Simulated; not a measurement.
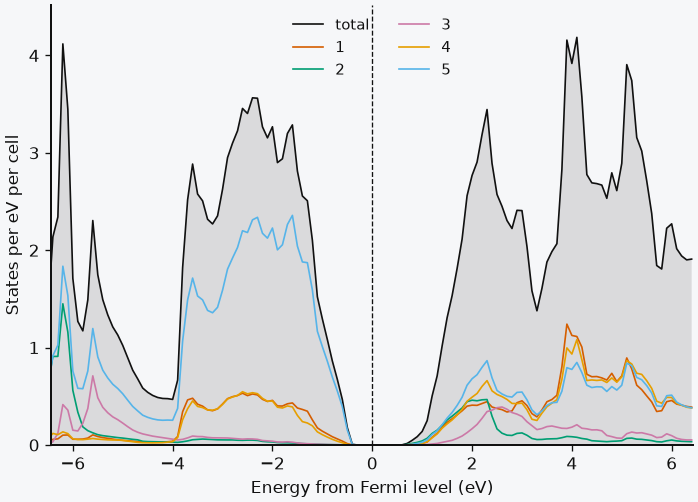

Density of states. Energies are counted from the Fermi level. The partial curves are projected on Löwdin-orthogonalised atomic shells.

The material is AlGaAs₂, space group P-4m2 (No. 115), 4 atoms in the cell.

DFT PBE, scalar-relativistic, plane waves, PAW, no spin polarisation, 8×8×6 k mesh, 420 eV cutoff.

### Assign each number in the legend. The candidates: Al 3p, Al 3s, As 4p, Ga 4p, Ga 4s.

1 is Ga 4p; 2 is Ga 4s; 3 is Al 3s; 4 is Al 3p; 5 is As 4p.

### Is there a gap at the Fermi level, and how wide?

There is a gap; over the k points computed it is 0.86 eV.

The structure is an invented one, so it need not be a known or stable phase.

The PBE single point behind this (4 atoms in its input) took 2.1 min on one thread of Intel Xeon Platinum 8259CL (Skylake/Cascade Lake), with a peak memory of 0.6 GiB. The host was shared, so the time is rough. The program was a development build.
